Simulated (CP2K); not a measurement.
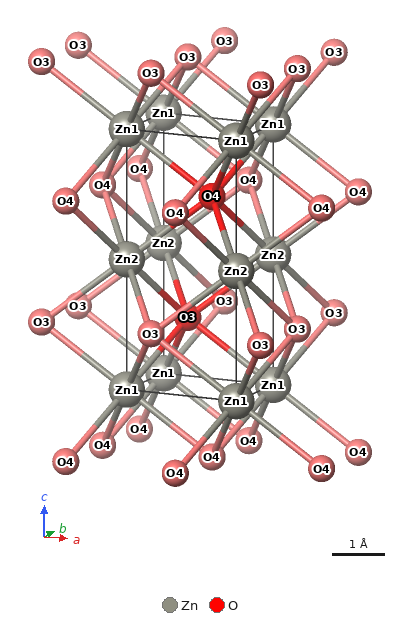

Fig. 1: The structure as given in the input (ball-and-stick view of the cell of the calculation, seen slightly off an axis; neighbours outside the cell are drawn fainter; atoms are numbered from 1 in the order of the input). Near neighbours in the crystal (not all of them lie inside the picture): Zn has 6 O at 2.14 Å; O has 6 Zn at 2.14 Å.

**Single-point calculation of ZnO**

System: ZnO (P6₃/mmc, 4 atoms in the cell).
Method: with the settings of its input (CP2K 2026.2).

The structure was built on a prototype by a generator. The geometry comes from this level: r2SCAN.

**Input file**
```
&GLOBAL
 PROJECT run
 RUN_TYPE ENERGY_FORCE
 PRINT_LEVEL LOW
&END GLOBAL
&FORCE_EVAL
 METHOD QS
 STRESS_TENSOR ANALYTICAL
 &DFT
  BASIS_SET_FILE_NAME BASIS_MOLOPT
  POTENTIAL_FILE_NAME GTH_POTENTIALS
  &QS
   EXTRAPOLATION USE_GUESS
  &END QS
  &MGRID
   CUTOFF 500
   REL_CUTOFF 50
  &END MGRID
  &XC
   &XC_FUNCTIONAL PBE
   &END XC_FUNCTIONAL
  &END XC
  &KPOINTS
   SCHEME MONKHORST-PACK 5 5 5
   SYMMETRY F
   FULL_GRID F
  &END KPOINTS
  &SCF
   ADDED_MOS 10
   EPS_SCF 1e-6
   MAX_SCF 80
   &DIAGONALIZATION
   &END DIAGONALIZATION
   &MIXING
    METHOD BROYDEN_MIXING
    ALPHA 0.3
   &END MIXING
   &SMEAR
    METHOD FERMI_DIRAC
    ELECTRONIC_TEMPERATURE [K] 232
   &END SMEAR
   &PRINT
    &ITERATION_INFO
    &END ITERATION_INFO
   &END PRINT
  &END SCF
  &PRINT
   &BAND_STRUCTURE
    FILE_NAME bands.bs
    ADDED_MOS 6
    &KPOINT_SET
     UNITS B_VECTOR
     SPECIAL_POINT 0.00000000 0.00000000 0.00000000
     NPOINTS 0
    &END KPOINT_SET
    &KPOINT_SET
     UNITS B_VECTOR
     SPECIAL_POINT 0.50000000 0.00000000 0.00000000
     NPOINTS 0
    &END KPOINT_SET
    &KPOINT_SET
     UNITS B_VECTOR
     SPECIAL_POINT 0.33333333 0.33333333 0.00000000
     NPOINTS 0
    &END KPOINT_SET
    &KPOINT_SET
     UNITS B_VECTOR
     SPECIAL_POINT 0.00000000 0.00000000 0.50000000
     NPOINTS 0
    &END KPOINT_SET
    &KPOINT_SET
     UNITS B_VECTOR
     SPECIAL_POINT 0.50000000 0.00000000 0.50000000
     NPOINTS 0
    &END KPOINT_SET
    &KPOINT_SET
     UNITS B_VECTOR
     SPECIAL_POINT 0.33333333 0.33333333 0.50000000
     NPOINTS 0
    &END KPOINT_SET
   &END BAND_STRUCTURE
  &END PRINT
 &END DFT
 &SUBSYS
  &CELL
   A 2.97686054 0.00000000 0.00000000
   B -1.48843027 2.57803685 0.00000000
   C 0.00000000 0.00000000 5.12563417
  &END CELL
  &COORD
   SCALED
   Zn -0.00000000 -0.00000000 0.00000000
   Zn -0.00000000 -0.00000000 0.50000000
   O 0.33333333 0.66666667 0.25000000
   O 0.66666667 0.33333333 0.75000000
  &END COORD
  &KIND Zn
   BASIS_SET TZVP-MOLOPT-SR-GTH
   POTENTIAL GTH-PBE
  &END KIND
  &KIND O
   BASIS_SET TZVP-MOLOPT-SR-GTH
   POTENTIAL GTH-PBE
  &END KIND
 &END SUBSYS
 &PRINT
  &STRESS_TENSOR
  &END STRESS_TENSOR
  &FORCES
  &END FORCES
 &END PRINT
&END FORCE_EVAL
```

Machine: 2 threads of Arm Neoverse V1, 24 GiB of memory available, shared host.

Launch command:
```bash
cp2k.psmp -i run.inp
```

**Log**
```
ip02fb

 CP2K| version string:                                       CP2K version 2026.2
 CP2K|            -lib tblite libvori libbqb
 CP2K| Input file name                                                   run.inp

 GLOBAL| Force Environment number                                              1
 GLOBAL| Cholesky decomposition library                                ScaLAPACK
 GLOBAL| Direct generalized diagonalization requested                          F
 GLOBAL| Matrix multiplication library                                 ScaLAPACK

 GENERATE|  Preliminary Number of Bonds generated:                             0
 GENERATE|  Achieved consistency in connectivity generation.

 *******************************************************************************
 *   ___                                                                       *
 *  /   \                                                                      *
 * [ABORT]                                                                     *
 *  \___/    The requested basis set <TZVP-MOLOPT-SR-GTH> for element <Zn> was *
 *    |               not found in the basis set files <BASIS_MOLOPT>          *
 *  O/|                                                                        *
 * /| |                                                                        *
 *******************************************************************************

 ===== Routine Calling Stack =====

            3 read_qs_kind
            2 create_qs_kind_set
            1 CP2K

Program received signal SIGABRT: Process abort signal.

Backtrace for this error:
#0  0x5481378df957 in ???
#1  0x548158194cac in __pthread_kill_implementation
#2  0x54815813bfb7 in raise
#3  0x548158125d37 in abort
#4  0x548137fb2d83 in ???
#5  0x548137fb4297 in ???
#6  0x548137f0551b in ???
#7  0x548137bec01b in ???
#8  0x548137bf4daf in ???
#9  0x548137cc7903 in ???
#10  0x548137b83803 in ???
#11  0x54813798546f in ???
#12  0x548138266783 in ???
#13  0x548138269d0b in ???
#14  0x548137980db3 in ???
#15  0x54813797ef13 in ???
#16  0x548158126573 in __libc_start_call_main
#17  0x548158126657 in __libc_start_main_impl
#18  0x54813797f06f in ???
#19  0xffffffffffffffff in ???
```

**Outcome**

```csv
quantity,value
outcome,refused by the program
space group (tolerance 0.01 Å),P6₃/mmc (194)
```

**Diagnosis**

Some settings of this run were drawn to be unusual or wrong. The program refused the input.

Run time: the CP2K run behind this (4 atoms in its input) lasted 0.28 s of wall time on 2 threads of Arm Neoverse V1. The machine was shared with other jobs, which can slow a run.
